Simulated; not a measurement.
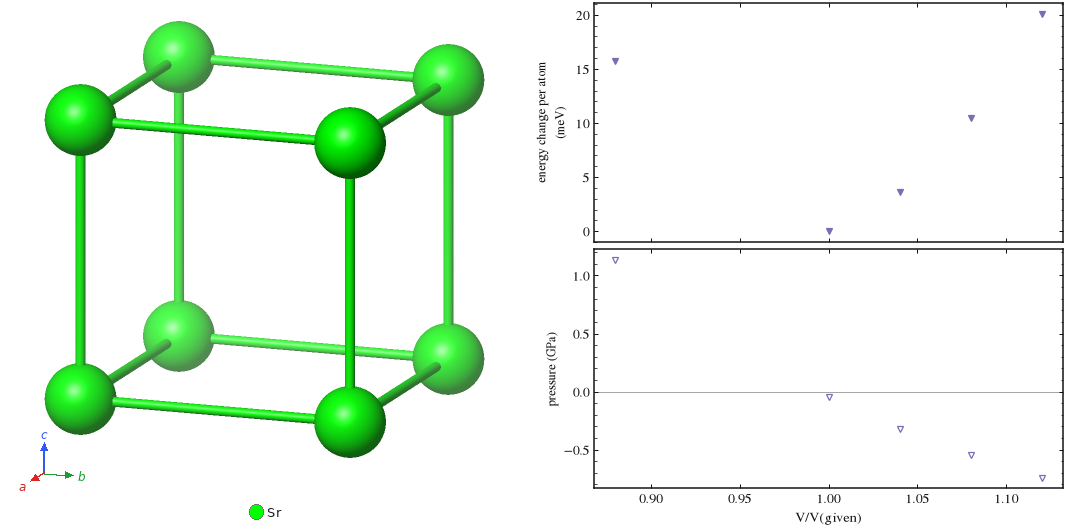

Plotted: energy change per atom and pressure against V/V(given) for Sr, space group Pm-3m (No. 221). The conventional cell is drawn beside the plot.

Cell as given: a = 3.775 Å, b = 3.775 Å, c = 3.775 Å, α = 90.00°, β = 90.00°, γ = 90.00°; 1 atom.

How it was computed, with an electronic-structure code: plane-wave DFT, scalar-relativistic PAW made under PBE with cores redone for the functional, no dispersion; the given relaxed cell is scaled uniformly, energy at zero smearing counts from the unscaled cell, pressure at the given Fermi-Dirac smearing is positive in compression. Level: PBEsol, no spin polarisation.

```json
{"setting": "wave cutoff", "value": "420 eV"}
{"setting": "smearing width", "value": "0.1 eV"}
{"setting": "k mesh", "value": "10×10×10"}
```

V(given) is 53.82 Å³/atom.

The points at V/V(given) 0.92 and 0.96 are left out of the plot. What values does the calculation give there?

```json
{"V/V(given)": "0.92", "energy change per atom (meV)": "5.09", "pressure (GPa)": "0.66"}
{"V/V(given)": "0.96", "energy change per atom (meV)": "0.23", "pressure (GPa)": "0.27"}
```

Time and hardware: 7 timed runs behind this (PBEsol equation of state) took 1.1 to 1.7 s of wall time each (median 1.2 s), on 2 threads of Arm Neoverse V1. The hosts were shared, so the times are rough. The program was a development build.
